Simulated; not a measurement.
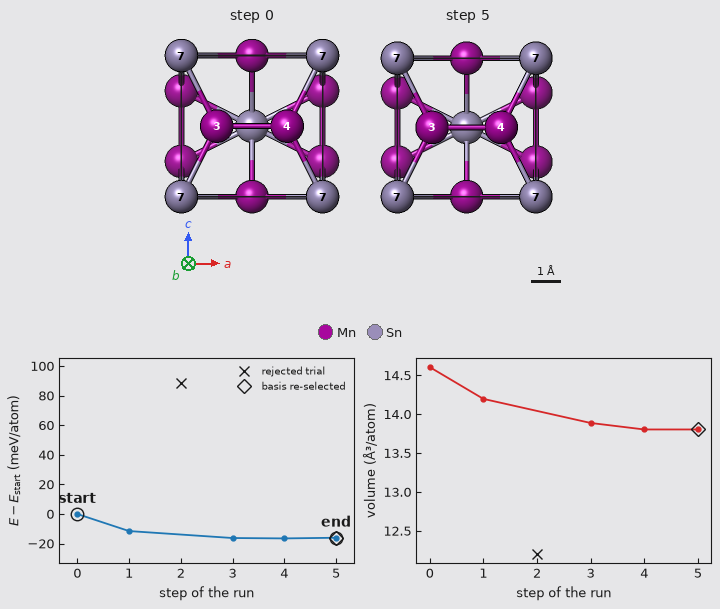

First and last geometry of a relaxation of a crystal of Mn₃Sn (built on the A15_223 type), with the history of the run. A ball-and-stick model of the cell of the calculation, seen along the b axis.

Case: A15 type (Pm-3n, No. 223).

Computed with an electronic-structure code, DFT PBE, scalar-relativistic, plane waves, PAW. Settings: plane-wave cutoff 420 eV; k-point mesh 8 × 8 × 8; occupations gaussian; smearing width 0.1 eV; collinear spin; cell and atoms relaxed; force threshold 0.01 eV/Å; at most 80 steps.

Question: Read the history and describe the run.

Answer: It converged. The atoms keep their places relative to the cell (all moves are under 0.005 Å). The drawn cell changes as follows: a = b = c 4.889 → 4.798 Å (−1.9 %); the volume changes by −5.5 %. Near-neighbour distances that change, for instance: Mn–Sn 2.733 → 2.682 Å, Mn–Mn 2.444 → 2.399 Å. The space group stays Pm-3n (No. 223). Over 3 accepted moves (5 points after the start) the energy falls by 16.1 meV per atom. All forces vanish by symmetry, so only the cell relaxes. Pressure: −3.26 GPa at the start and 0.03 GPa at the end. The line search rejected the trial step at point 2 of the run, counted from 0. The SCF was repeated once at an unchanged geometry on a basis and grid sized afresh for the cell, which shifted the energy by 0.4 meV per atom at most. The run may lie on a higher electronic state than the lowest, so the end point isn't shown to be the ground-state structure. Cost: 8.5 min on 1 thread of Intel(R) Xeon(R) Platinum 8488C (Sapphire Rapids) (shared host), peak memory 0.84 GiB.
